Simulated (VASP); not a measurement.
# Geometry relaxation of GeSe

- system: GeSe (2 atoms in the cell)
- method: Kohn-Sham DFT of a periodic cell, PBEsol, VASP PAW PBE potentials, recommended, no spin polarisation (VASP 6.6.1)

The structure was built on a prototype by a generator; it need not be a known phase.

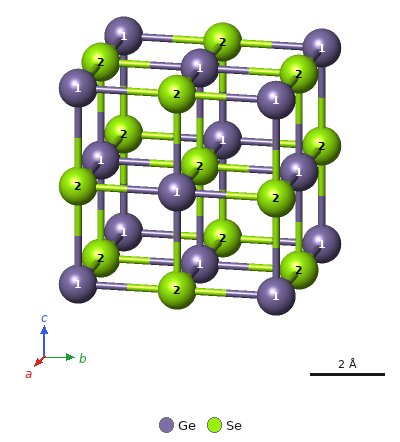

Fig. 1: The input geometry (ball-and-stick view of the cell 4 times as large as that of the calculation, set on its symmetry axes, seen slightly off an axis; atoms are numbered from 1 in the order of the input). Near neighbours in the crystal (not all of them lie inside the picture): Ge has 6 Se at 2.78 Å; Se has 6 Ge at 2.78 Å.

## INCAR
```
ALGO = Normal
EDIFF = 1E-7
EDIFFG = -0.005
ENCUT = 600
GGA = PS
IBRION = 2
ISIF = 3
ISMEAR = 0
LASPH = T
LCHARG = F
LREAL = F
LWAVE = F
NELM = 80
NSW = 90
PREC = Accurate
SIGMA = 0.03
```

## KPOINTS
```
k-points
0
Gamma
  10 10 10
```

## POSCAR
```
GeSe                                    
1.0
    0.0000000000      2.7806706625      2.7806706625
    2.7806706625     -0.0000000000      2.7806706625
    2.7806706625      2.7806706625      0.0000000000
  Ge              Se            
     1     1
Direct
     0.0000000000000000    0.0000000000000000    0.0000000000000000
     0.5000000000000000    0.5000000000000000    0.5000000000000000
```

Hardware: 1 thread of Intel Xeon (Granite Rapids), 64 GiB of memory available, shared host.

Run as:
```bash
cat potpaw_PBE.64/Ge_d/POTCAR potpaw_PBE.64/Se/POTCAR > POTCAR
mpirun -np 1 vasp_std > vasp.out
```

## OSZICAR
```
N       E                     dE             d eps       ncg     rms          rms(c)
DAV:   1     0.122058066475E+03    0.12206E+03   -0.11460E+04  1408   0.326E+03
DAV:   2     0.526263107866E+01   -0.11680E+03   -0.11406E+03  1412   0.553E+02
DAV:   3    -0.899957469404E+01   -0.14262E+02   -0.14187E+02  1676   0.119E+02
DAV:   4    -0.933933219032E+01   -0.33976E+00   -0.33966E+00  1436   0.190E+01
DAV:   5    -0.934434706428E+01   -0.50149E-02   -0.50148E-02  1624   0.285E+00    0.325E+00
DAV:   6    -0.926884964930E+01    0.75497E-01   -0.19314E-01  1930   0.407E+00    0.198E+00
DAV:   7    -0.926674719869E+01    0.21025E-02   -0.34551E-02  1628   0.111E+00    0.826E-01
DAV:   8    -0.926682345733E+01   -0.76259E-04   -0.38708E-03  1604   0.874E-01    0.559E-02
DAV:   9    -0.926679455584E+01    0.28901E-04   -0.41685E-04  1956   0.301E-01    0.372E-02
DAV:  10    -0.926680369651E+01   -0.91407E-05   -0.35112E-05  1424   0.528E-02    0.757E-03
DAV:  11    -0.926680324312E+01    0.45340E-06   -0.86632E-06  1886   0.492E-02    0.182E-03
DAV:  12    -0.926680320780E+01    0.35315E-07   -0.58926E-07  1520   0.985E-03
   1 F= -.92668032E+01 E0= -.92668032E+01  d E =-.926680E+01
       N       E                     dE             d eps       ncg     rms          rms(c)
DAV:   1    -0.926691557879E+01   -0.11234E-03   -0.15898E-03  1610   0.780E-01    0.597E-02
DAV:   2    -0.926683971380E+01    0.75865E-04   -0.10476E-04  1580   0.207E-01    0.294E-02
DAV:   3    -0.926681590437E+01    0.23809E-04   -0.48448E-05  1610   0.121E-01    0.589E-03
DAV:   4    -0.926681402856E+01    0.18758E-05   -0.37574E-06  1604   0.360E-02    0.159E-03
DAV:   5    -0.926681401100E+01    0.17560E-07   -0.19242E-07   984   0.709E-03
   2 F= -.92668140E+01 E0= -.92668140E+01  d E =-.108032E-04
```

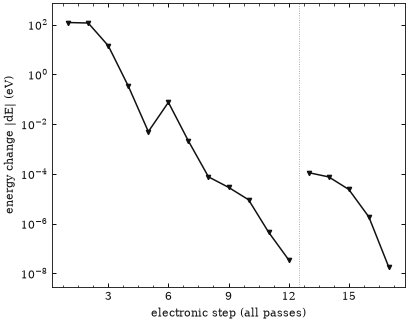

Fig. 2: Convergence of the self-consistent field: energy change |dE| against the electronic step. Each stretch between dotted lines is the SCF of one geometry step of a relaxation. The 2 ionic steps take 5 to 12 electronic steps each. The density is held fixed in the first few steps, and dE rises again when its update begins.

## Parts of OUTCAR
```
EDIFF = 1E-7
   EDIFFG = -0.005
   ENCUT = 600
   GGA = PS
   IBRION = 2
   ISIF = 3
   ISMEAR = 0
   LASPH = T
   LREAL = F
   NELM = 80
   NSW = 90
   PREC = Accurate

 ion  position               nearest neighbor table
   1  0.000  0.000  0.000-   2 2.78   2 2.78   2 2.78   2 2.78   2 2.78   2 2.78
   2  0.500  0.500  0.500-   1 2.78   1 2.78   1 2.78   1 2.78   1 2.78   1 2.78

  LATTYP: Found a face centered cubic cell.
 ALAT       =     5.5613413250

  Lattice vectors:

 A1 = (   0.0000000000,   2.7806706625,   2.7806706625)
 A2 = (   2.7806706625,   0.0000000000,   2.7806706625)
 A3 = (   2.7806706625,   2.7806706625,   0.0000000000)

Analysis of symmetry for initial positions (statically):
=====================================================================
 Subroutine PRICEL returns:
 Original cell was already a primitive cell.

 Routine SETGRP: Setting up the symmetry group for a
 face centered cubic supercell.

 Subroutine GETGRP returns: Found 48 space group operations
 (whereof 48 operations were pure point group operations)
 out of a pool of 48 trial point group operations.

The static configuration has the point symmetry O_h .

Analysis of symmetry for dynamics (positions and initial velocities):
=====================================================================
 Subroutine PRICEL returns:
 Original cell was already a primitive cell.

 Routine SETGRP: Setting up the symmetry group for a
 face centered cubic supercell.

 Subroutine GETGRP returns: Found 48 space group operations
 (whereof 48 operations were pure point group operations)
 out of a pool of 48 trial point group operations.

The dynamic configuration has the point symmetry O_h .

 Subroutine INISYM returns: Found 48 space group operations
 (whereof 48 operations are pure point group operations),
 and found     1 'primitive' translations

----------------------------------------------------------------------------------------

                                     Primitive cell

  volume of cell :      43.0010

  direct lattice vectors                    reciprocal lattice vectors
     0.000000000  2.780670662  2.780670662    -0.179812736  0.179812736  0.179812736
     2.780670662  0.000000000  2.780670662     0.179812736 -0.179812736  0.179812736
     2.780670662  2.780670662  0.000000000     0.179812736  0.179812736 -0.179812736

  length of vectors
     3.932462163  3.932462163  3.932462163     0.311444795  0.311444795  0.311444795

  position of ions in fractional coordinates (direct lattice)
     0.000000000  0.000000000  0.000000000
     0.500000000  0.500000000  0.500000000

  ion indices of the primitive-cell ions
   primitive index   ion index
                 1           1
                 2           2

----------------------------------------------------------------------------------------

 KPOINTS: k-points

Automatic generation of k-mesh.
 Grid dimensions read from file:
 generate k-points for:   10   10   10

 Generating k-lattice:

  Cartesian coordinates                     Fractional coordinates (reciprocal lattice)
    -0.017981274  0.017981274  0.017981274     0.100000000  0.000000000  0.000000000
     0.017981274 -0.017981274  0.017981274     0.000000000  0.100000000  0.000000000
     0.017981274  0.017981274 -0.017981274     0.000000000  0.000000000  0.100000000

  Length of vectors
     0.031144479  0.031144479  0.031144479

  Shift w.r.t. Gamma in fractional coordinates (k-lattice)
     0.000000000  0.000000000  0.000000000

 Subroutine IBZKPT returns following result:
 ===========================================

 Found     47 irreducible k-points:

 Following reciprocal coordinates:
            Coordinates               Weight
  0.000000  0.000000  0.000000      1.000000
  0.100000  0.000000  0.000000      8.000000
  0.200000  0.000000  0.000000      8.000000
  0.300000  0.000000  0.000000      8.000000
  0.400000  0.000000  0.000000      8.000000
  0.500000  0.000000  0.000000      4.000000
  0.100000  0.100000  0.000000      6.000000
  0.200000  0.100000  0.000000     24.000000
  0.300000  0.100000  0.000000     24.000000
  0.400000  0.100000  0.000000     24.000000
  0.500000  0.100000  0.000000     24.000000
 -0.400000  0.100000  0.000000     24.000000
 -0.300000  0.100000  0.000000     24.000000
 -0.200000  0.100000  0.000000     24.000000
 -0.100000  0.100000  0.000000     12.000000
  0.200000  0.200000  0.000000      6.000000
  0.300000  0.200000  0.000000     24.000000
  0.400000  0.200000  0.000000     24.000000
  0.500000  0.200000  0.000000     24.000000
 -0.400000  0.200000  0.000000     24.000000
 -0.300000  0.200000  0.000000     24.000000
 -0.200000  0.200000  0.000000     12.000000
  0.300000  0.300000  0.000000      6.000000
  0.400000  0.300000  0.000000     24.000000
 [... further k-points ...]
   k-points           NKPTS =     47   k-points in BZ     NKDIM =     47   number of bands    NBANDS=     14
   number of dos      NEDOS =    301   number of ions     NIONS =      2
   total plane-waves  NPLWV =  32768
   dimension x,y,z NGX =    32 NGY =   32 NGZ =   32
   dimension x,y,z NGXF=    64 NGYF=   64 NGZF=   64
   ions per type =               1   1
   NGX,Y,Z   is equivalent  to a cutoff of  13.53, 13.53, 13.53 a.u.
   NGXF,Y,Z  is equivalent  to a cutoff of  27.06, 27.06, 27.06 a.u.
 SYSTEM =  unknown system
   PREC   = accura    normal or accurate (medium, high low for compatibility)
   ISTART =      0    job   : 0-new  1-cont  2-samecut
   ICHARG =      2    charge: 1-file 2-atom 10-const
   ISPIN  =      1    spin polarized calculation?
   LNONCOLLINEAR =      F non collinear calculations
   LSORBIT =      F    spin-orbit coupling
   LASPH  =      T    aspherical Exc in radial PAW
   ENCUT  =  600.0 eV  44.10 Ry    6.64 a.u.   7.85  7.85  7.85*2*pi/ulx,y,z
   NELM   =     80;   NELMIN=  2; NELMDL= -5     # of ELM steps
   EDIFF  = 0.1E-06   stopping-criterion for ELM
   LREAL  =      F    real-space projection
   EDIFFG = -.5E-02   stopping-criterion for IOM
   NSW    =     90    number of steps for IOM
   IBRION =      2    ionic relax: 0-MD 1-quasi-New 2-CG
   NFREE  =      1    steps in history (QN), initial steepest desc. (CG)
   ISIF   =      3    stress and relaxation
   ISYM   =      2    0-nonsym 1-usesym 2-fastsym
   POTIM  = 0.5000    time-step for ionic-motion
   TEBEG  =    0.0;   TEEND  =   0.0 temperature during run
   PSTRESS=    0.0 pullay stress
   NELECT =      20.0000    total number of electrons
   NUPDOWN=      -1.0000    fix difference up-down
   EMIN   =  10.00;   EMAX   =-10.00  energy-range for DOS
   EFERMI =   0.00;   METHOD = LEGACY
   ISMEAR =     0;   SIGMA  =   0.03  broadening in eV -4-tet -1-fermi 0-gaus
   EFERMI_NEDOS =   21; number of points for ismear=-14 and -15
   IALGO  =     38    algorithm
   IMIX   =      4    mixing-type and parameters
     AMIX     =   0.40;   BMIX     =  1.00
     AMIX_MAG =   1.60;   BMIX_MAG =  1.00
  volume/ion in A,a.u.               =      21.50       145.09
  Fermi-wavevector in a.u.,A,eV,Ry     =   1.268407  2.396942 21.889817  1.608856
  Thomas-Fermi vector in A             =   2.401503
   LORBIT       =      0    0 simple, 1 ext, 2 COOP (PROOUT), +10 PAW based schemes
   GGA     = PS    functional components
   LHFCALC =     F    Hartree Fock is set to
   AEXX    =    0.0000 exact exchange contribution
   IVDW    =     0    specifies the selected vdW correction
   LEPSILON=     F    determine dielectric tensor
   LRPA    =     F    only Hartree local field effects (RPA)
 conjugate gradient relaxation of ions
 non-spin polarized calculation
 Gauss-broadening in eV      SIGMA  =   0.03
  energy-cutoff  :      600.00
  volume of cell :       43.00
 maximum number of plane-waves:      1459
   NGX = 15   NGY = 15   NGZ = 15

--------------------------------------- Ionic step        1  -------------------------------------------

 number of electron      19.9999989 magnetization

 Free energy of the ion-electron system (eV)
  ---------------------------------------------------
  ext. energy  EPLUGINS =         0.00000000
  ---------------------------------------------------
  free energy    TOTEN  =        -9.26680321 eV

  energy without entropy =       -9.26680321  energy(sigma->0) =       -9.26680321

------------------------ aborting loop because EDIFF is reached ----------------------------------------

  FORCE on cell =-STRESS in cart. coord.  units (eV):
  Direction    XX          YY          ZZ          XY          YZ          ZX
  --------------------------------------------------------------------------------------
  -------------------------------------------------------------------------------------
  Total        0.0106931      0.0106931      0.0106931      0.0000000      0.0000000      0.0000000
  in kB        0.3984154      0.3984154      0.3984154      0.0000000      0.0000000      0.0000000
  external PRESSURE =       0.3984154 kB  Pullay stress =       0.0000000 kB

 VOLUME and BASIS-vectors are now :
 -----------------------------------------------------------------------------
  energy-cutoff  :      600.00
  volume of cell :       43.00
      direct lattice vectors                 reciprocal lattice vectors
     0.000000000  2.780670662  2.780670662    -0.179812736  0.179812736  0.179812736
     2.780670662  0.000000000  2.780670662     0.179812736 -0.179812736  0.179812736
     2.780670662  2.780670662  0.000000000     0.179812736  0.179812736 -0.179812736

 POSITION                                       TOTAL-FORCE (eV/Angst)
 -----------------------------------------------------------------------------------
      0.00000      0.00000      0.00000         0.000000     -0.000000      0.000000
      2.78067      2.78067      2.78067        -0.000000      0.000000     -0.000000
 -----------------------------------------------------------------------------------
    total drift:                                0.000000     -0.000000     -0.000000

  FREE ENERGIE OF THE ION-ELECTRON SYSTEM (eV)
  ---------------------------------------------------
  free  energy   TOTEN  =        -9.2668032078 eV

  energy  without entropy=       -9.2668032078  energy(sigma->0) =       -9.26680321

--------------------------------------- Ionic step        2  -------------------------------------------

 number of electron      19.9999989 magnetization

 Free energy of the ion-electron system (eV)
  ---------------------------------------------------
  ext. energy  EPLUGINS =         0.00000000
  ---------------------------------------------------
  free energy    TOTEN  =        -9.26681401 eV

  energy without entropy =       -9.26681401  energy(sigma->0) =       -9.26681401

 E-fermi :   5.5648     XC(G=0): -10.4505     alpha+bet :-10.4687

 val. band max:        5.3890758379   @ k =   0.5000   0.0000   0.0000
 cond. band min:       5.6902132180   @ k =   0.5000   0.0000   0.0000
 fundamental gap:      0.3011373801
 Fermi energy:         5.5648326274

 k-point     1 :       0.0000    0.0000    0.0000
  band No.  band energies     occupation
      1     -19.6146      2.00000
      2     -19.6146      2.00000
      3     -19.6106      2.00000
      4     -19.6106      2.00000
      5     -19.6106      2.00000
      6      -9.7302      2.00000
      7       0.0765      2.00000
      8       3.0464      2.00000
      9       3.0464      2.00000
     10       3.0464      2.00000
     11       9.6008      0.00000
     12       9.6008      0.00000
     13       9.6008      0.00000
     14      11.3072      0.00000

 k-point     2 :       0.1000    0.0000    0.0000
  band No.  band energies     occupation
      1     -19.6149      2.00000
      2     -19.6149      2.00000
      3     -19.6105      2.00000
      4     -19.6101      2.00000
      5     -19.6101      2.00000
      6      -9.6262      2.00000
      7      -0.4888      2.00000
      8       3.0502      2.00000
      9       3.0502      2.00000
     10       3.4293      2.00000
     11       9.0092      0.00000
     12       9.0092      0.00000
     13       9.0481      0.00000
     14      11.2968      0.00000

 k-point     3 :       0.2000    0.0000    0.0000
  band No.  band energies     occupation
      1     -19.6156      2.00000
      2     -19.6156      2.00000
      3     -19.6102      2.00000
      4     -19.6089      2.00000
      5     -19.6089      2.00000
      6      -9.3257      2.00000
      7      -1.6460      2.00000
      8       3.0747      2.00000
      9       3.0747      2.00000
     10       4.0691      2.00000
     11       7.9348      0.00000
     12       7.9348      0.00000
     13       8.0151      0.00000
     14      11.5323      0.00000

 k-point     4 :       0.3000    0.0000    0.0000
  band No.  band energies     occupation
      1     -19.6167      2.00000
      2     -19.6167      2.00000
      3     -19.6099      2.00000
      4     -19.6071      2.00000
      5     -19.6071      2.00000
      6      -8.8735      2.00000
      7      -2.8703      2.00000
      8       3.1405      2.00000
      9       3.1405      2.00000
     10       4.5900      2.00000
     11       6.9514      0.00000
     12       6.9514      0.00000
     13       7.0214      0.00000
     14      12.3351      0.00000

 k-point     5 :       0.4000    0.0000    0.0000
  band No.  band energies     occupation
      1     -19.6176      2.00000
      2     -19.6176      2.00000
      3     -19.6096      2.00000
      4     -19.6057      2.00000
      5     -19.6057      2.00000
      6      -8.3920      2.00000
      7      -3.8631      2.00000
      8       3.2346      2.00000
      9       3.2346      2.00000
     10       5.0235      2.00000
     11       6.2028      0.00000
     12       6.2606      0.00000
     13       6.2606      0.00000
     14      13.6579      0.00000

 [... the levels of 18 k-points are left out ...]

 k-point    24 :       0.4000    0.3000    0.0000
  band No.  band energies     occupation
      1     -19.6235      2.00000
      2     -19.6125      2.00000
      3     -19.6124      2.00000
      4     -19.6044      2.00000
      5     -19.6041      2.00000
      6      -8.2816      2.00000
      7      -2.5284      2.00000
      8       0.7700      2.00000
      9       1.5042      2.00000
     10       1.7664      2.00000
     11       8.7115      0.00000
     12       9.9069      0.00000
     13      10.1621      0.00000
     14      10.5504      0.00000

 [... further k-points ...]

------------------------ aborting loop because EDIFF is reached ----------------------------------------

  FORCE on cell =-STRESS in cart. coord.  units (eV):
  Direction    XX          YY          ZZ          XY          YZ          ZX
  --------------------------------------------------------------------------------------
  -------------------------------------------------------------------------------------
  Total        0.0019122      0.0019122      0.0019122      0.0000000     -0.0000000      0.0000000
  in kB        0.0711925      0.0711925      0.0711925      0.0000000     -0.0000000      0.0000000
  external PRESSURE =       0.0711925 kB  Pullay stress =       0.0000000 kB

 VOLUME and BASIS-vectors are now :
 -----------------------------------------------------------------------------
  energy-cutoff  :      600.00
  volume of cell :       43.03
      direct lattice vectors                 reciprocal lattice vectors
     0.000000000  2.781387887  2.781387887    -0.179766369  0.179766369  0.179766369
     2.781387887  0.000000000  2.781387887     0.179766369 -0.179766369  0.179766369
     2.781387887  2.781387887  0.000000000     0.179766369  0.179766369 -0.179766369

 POSITION                                       TOTAL-FORCE (eV/Angst)
 -----------------------------------------------------------------------------------
      2.78139      5.56278      2.78139         0.000000     -0.000000     -0.000000
      2.78139      2.78139      2.78139         0.000000      0.000000      0.000000
 -----------------------------------------------------------------------------------
    total drift:                               -0.000000     -0.000000      0.000000

  FREE ENERGIE OF THE ION-ELECTRON SYSTEM (eV)
  ---------------------------------------------------
  free  energy   TOTEN  =        -9.2668140110 eV

  energy  without entropy=       -9.2668140110  energy(sigma->0) =       -9.26681401

 reached required accuracy - stopping structural energy minimisation
```

## CONTCAR
```
GeSe
   1.00000000000000
     0.0000000000000000    2.7813878867598607    2.7813878867598607
     2.7813878867598607    0.0000000000000000    2.7813878867598607
     2.7813878867598607    2.7813878867598607    0.0000000000000000
  Ge              Se
     1     1
Direct
     1.0000000000000000    0.0000000000000000    1.0000000000000000
     0.5000000000000000    0.5000000000000000    0.5000000000000000

  0.00000000E+00  0.00000000E+00  0.00000000E+00
  0.00000000E+00  0.00000000E+00  0.00000000E+00
```

## Trajectory as extended XYZ (Å, eV, eV/Å), 2 frames, from step=0 to step=1
```
2
Lattice="0.0000 2.7807 2.7807 2.7807 0.0000 2.7807 2.7807 2.7807 0.0000" Properties=species:S:1:pos:R:3:forces:R:3 step=0 energy=-9.26680
Ge    0.0000    0.0000    0.0000    0.0000   0.0000   0.0000
Se    2.7807    2.7807    2.7807    0.0000   0.0000   0.0000
2
Lattice="0.0000 2.7814 2.7814 2.7814 0.0000 2.7814 2.7814 2.7814 0.0000" Properties=species:S:1:pos:R:3:forces:R:3 step=1 energy=-9.26681
Ge    2.7814    5.5628    2.7814    0.0000   0.0000   0.0000
Se    2.7814    2.7814    2.7814    0.0000   0.0000   0.0000
```

## Summary

```csv
quantity,value
outcome,converged
space group (tolerance 0.01 Å),Fm-3m (225)
electrons treated,20
free energy,−9.2668 eV
Fermi energy,5.565 eV
gap on the k-point mesh,0.30 eV
pressure,0.01 GPa
final volume,43.03 Å³
largest force (length of the vector) at the end,under 0.001 eV/Å
final cell,"a = 3.933 Å, b = 3.933 Å, c = 3.933 Å, α = 60.00°, β = 60.00°, γ = 60.00°"
wall time,16 s
peak memory,0.2 GiB
```
